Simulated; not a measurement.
The input:

```
crystal:
  lattice:
    - [2.6884307501, -1.5527498797, -0.023790252]
    - [2.6884307501, 1.5527498797, -0.023790252]
    - [-1.6919861344, 0.0, 8.5531135946]
  atoms:
    - { symbol: Mg, position: [0.5, 0.5, 0.5] }
    - { symbol: Mg, position: [0.0, 0.0, 0.0] }
    - { symbol: F, position: [0.2025893732, 0.2025893732, 0.609226388] }
    - { symbol: F, position: [0.7974106268, 0.7974106268, 0.390773612] }
    - { symbol: F, position: [0.3693653486, 0.3693653486, 0.1094773652] }
    - { symbol: F, position: [0.6306346514, 0.6306346514, 0.8905226348] }
basis:
  ecutwfc: 500
kpoints:
  mp_grid: { grid: [8, 8, 4] }
  band_path:
    path:
      - [[0.0, 0.0, 0.0], [-0.33696377, 0.33696377, 0.0]]
      - [[-0.66303623, -0.33696377, 0.0], [-0.5, -0.5, 0.0], [0.0, 0.0, 0.0], [-0.5, -0.5, 0.5], [-0.67390924, -0.32609076, 0.5]]
      - [[-0.32609076, 0.32609076, 0.5], [0.0, 0.0, 0.5], [0.0, 0.0, 0.0]]
      - [[-0.5, 0.0, 0.5], [0.0, 0.0, 0.0], [-0.5, 0.0, 0.0]]
    npoints: 14
hamiltonian:
  xc: r2scan
scf:
  occupations: { method: gaussian, width: 0.02 }
  n_extra_bands: 15
output:
  forces: true
  stress: true
  eigenvalues: true
  populations: true
  dos: { projected: true, de: 0.02, nscf_kmesh: { grid: [12, 12, 6] } }
  bader: true
  write_density: true
  write_potential: true
  elf: true
  volumetric_format: npy
```

Launched with:
```bash
dft run input.yaml --threads 1 --pin off --max-ram 2048MiB --backend cpu --events-out ev --progress --plain --runs-dir out
```

What does the calculation give for the electronic structure? The path is Γ–C|C2–Y2–Γ–M2–D|D2–A–Γ|L2–Γ–V2.

The material is gapped. The gap along this path is 7.63 eV and direct: both edges lie at Γ. The top valence level at Γ is a single band, not degenerate (spin aside). The direct gaps are 7.63 eV at Γ and 8.83 eV at A. By projected weight, the top eV of the valence band is F almost alone.

The structure is an invented one, so it need not be a known or stable phase.

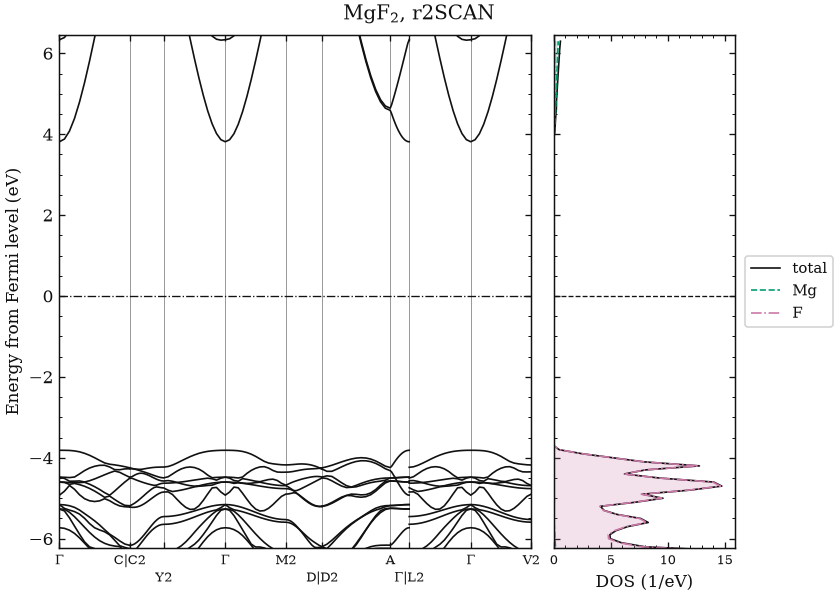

Band structure and density of states. Energies are counted from the Fermi level. The partial curves are projected on Löwdin-orthogonalised atomic shells.

Time and hardware: the r2SCAN single point behind this (6 atoms in its input) took 1.8 min of wall time on one thread of Arm Neoverse V1, with a peak memory of 0.75 GiB. The host was shared, so the time is rough. The program was a development build.
